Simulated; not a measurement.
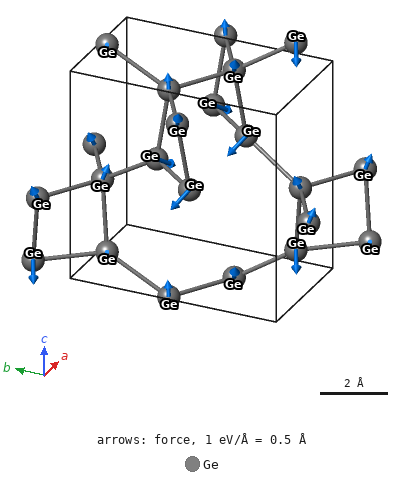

Starting geometry of solid Ge (a generated structure, set up in Pnc2) (coarse preliminary run) with the computed forces as blue arrows. Style: ball-and-stick. Shown: the cell of the calculation, from a free direction.

Method: DFT PBE, scalar-relativistic, plane waves, PAW. Set-up: plane-wave cutoff 420 eV; k-point mesh 4 × 4 × 4; occupations gaussian; smearing width 0.1 eV; no spin polarisation; cell and atoms relaxed; force threshold 0.04 eV/Å; at most 70 steps.

**Is this structure relaxed? If not, where do the atoms go?**

It isn't relaxed: the largest force vector, on Ge atoms, is 1.73 eV/Å. The final displacements follow the starting forces only in part (cosine between the two patterns 0.70). The energy falls by 458 meV per atom in 5 accepted moves (7 points after the start). Largest force component: 1.3 eV/Å at the start, 0.025 eV/Å at the end. Pressure: 15.25 GPa at the start and 0.06 GPa at the end. At 2 points the geometry stayed and the basis and grid were re-selected for the new cell (energy shift of 3.4 meV per atom at most each time). The largest moves relative to the cell, 0.35 Å, are those of Ge atoms. The volume changes by +19.7 %, with a 3.982 → 4.183 Å (+5.0 %), b 6.838 → 6.883 Å (+0.7 %), c 6.956 → 7.875 Å (+13.2 %). Among the contacts that change: Ge–Ge 3.095 → 2.516 Å, Ge–Ge 2.297 → 2.536 Å, Ge–Ge 2.284 → 2.516 Å, Ge–Ge 2.324 → 2.516 Å. New near contacts form: Ge–Ge (3.09 → 2.52 Å). Among the angles between lasting bonds that change: Ge–Ge–Ge 136.4° → 117.3°, Ge–Ge–Ge 114.1° → 124.4°, Ge–Ge–Ge 99.3° → 90.0°. The space group (tolerance 0.01 Å) goes from Pnc2 (No. 30) to Imma (No. 74). The run took 3.9 min on 1 thread of Arm Neoverse V2, with other jobs on the host, peak memory 0.58 GiB.

Limits of the set-up: the k-point mesh may be coarse for a cell with partly filled bands.
